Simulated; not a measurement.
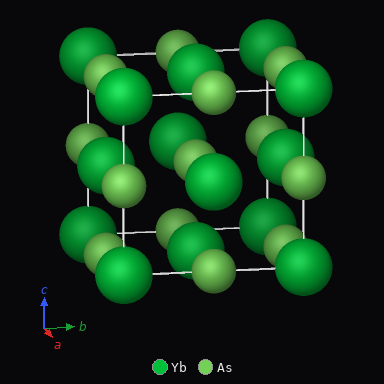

View slightly off an axis, drawn as a spheres-only model. The lines enclose the conventional unit cell; boundary atoms appear with their images. Cell: a = 5.79 Å, b = 5.79 Å, c = 5.79 Å, α = 90.00°, β = 90.00°, γ = 90.00°.

The structure is a generated cell, made by putting these elements into a known structure type (the compound may or may not exist in this form); no relaxation was done. A calculation with the program used it as input.

Question: What structure is drawn here?

Answer: Chemical formula YbAs. It belongs to space group Fm-3m (No. 225) and has a face-centred cubic lattice. In terms of structure types, this is rock salt (NaCl type). The cell comprises 4 formula units: 4 Yb, 4 As. The Yb atoms are each bonded to six As in an octahedral arrangement at about 2.9 Å. Each As atom has six Yb in an octahedral arrangement at about 2.9 Å around it.

All computed values are from DFT, PAW plane waves, LDA+U, spin-orbit. Settings: plane-wave cutoff 420 eV, k-points about 0.27 Å⁻¹ apart, Fermi-Dirac smearing of 0.074 eV, U_eff = 5.67 eV on Yb f, no moments seeded, so the run stays non-magnetic, spinor wavefunctions.

Question: What is the band gap, if any?

Answer: No gap: in this calculation bands cross the Fermi level.

Question: What charge does Bader's analysis assign to each element?

Answer: Yb +1.27 e; As -1.27 e.

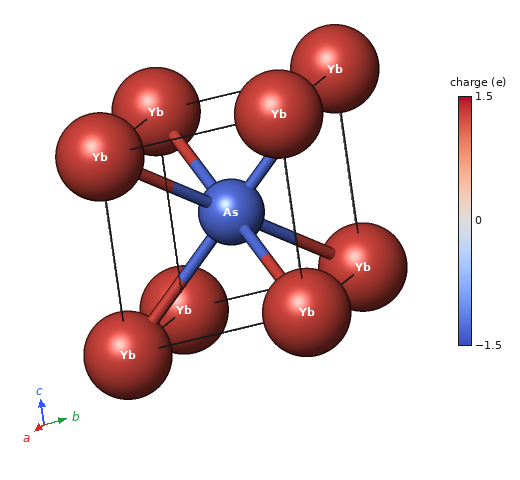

The atoms coloured by those charges. The run's cell of 2 atoms is drawn, so axes and origin can differ from the first picture.

Question: Has the structure come to rest?

Answer: No. All forces vanish to within 0.01 eV/Å. The pressure is -3.1 GPa, so the cell would contract.

The run behind this (2 atoms in its input) took 20 s on 2 threads (processor not recorded). The program was a development build.
